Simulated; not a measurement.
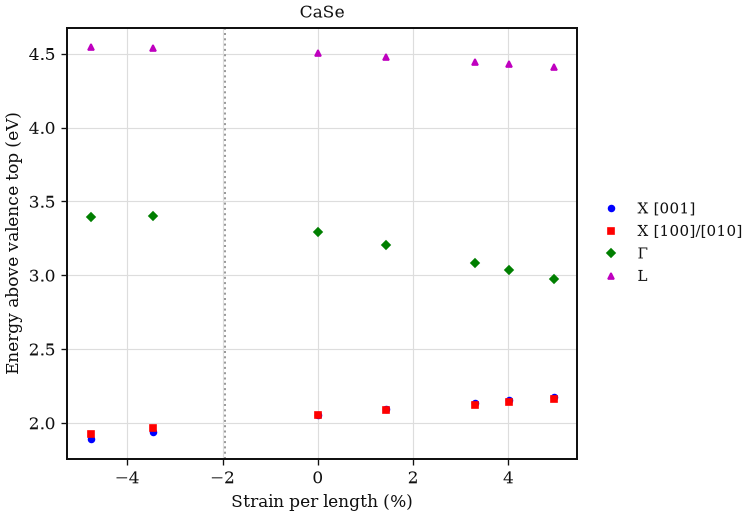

Lowest conduction level at each named k point, counted from the valence-band top at Γ. The names follow the standardised cell of this lattice; in reduced coordinates of the cell that was run, L is (0.5, 0.5, 0.5). One run is left out (dotted line).

System: rocksalt CaSe, space group Fm-3m (No. 225), 2 atoms in the primitive cell, relaxed with r2SCAN; unstrained, cubic a = 5.935 Å. The cell is strained along z with the other two lengths held; symmetry fixes the atoms. Points keep the names and reduced coordinates of the unstrained primitive cell. Computed with an electronic-structure code: PBE, built-in PAW set, no spin polarisation, no spin-orbit coupling, 8×8×8 k mesh, 420 eV cutoff.

```csv
strain,X [001] (eV),X [100]/[010] (eV),Γ (eV),L (eV)
−4.77 %,1.89,1.92,3.39,4.54
−3.46 %,1.94,1.97,3.40,4.54
0 %,2.06,2.06,3.29,4.50
+1.43 %,2.09,2.09,3.21,4.48
+3.29 %,2.14,2.12,3.09,4.44
+4.02 %,2.15,2.14,3.04,4.43
+4.95 %,2.17,2.16,2.97,4.41
```

### Estimate the values at −1.95 %.

Fits through the other points give 1.99 eV at X [001] (a parabola), 2.00 eV at X [100]/[010] (a straight line), 3.36 eV at Γ (a parabola) and 4.53 eV at L (a parabola). The run itself gives 2.00, 2.01, 3.37 and 4.53 eV, within 0.01 eV of the estimates.

The strain splits the threefold valence top at Γ, and levels count from its highest part. Spin-orbit coupling is left out, which matters for Se. LDA, GGA and most meta-GGA functionals understate gaps.

Run times: 8 timed runs behind this (PBE single point; inputs of 2 atoms) needed 0.85 to 6.1 s of wall time each (median 0.97 s), on 4 threads of Intel Xeon at 2.5 GHz (Skylake/Cascade Lake), where recorded. Launch command of the longest: `dft run input.yaml --threads 4 --pin off --max-ram 4608MiB --backend cpu --events-out ev --progress --plain --runs-dir out`. Some hosts were shared with other jobs. The program was a development build.
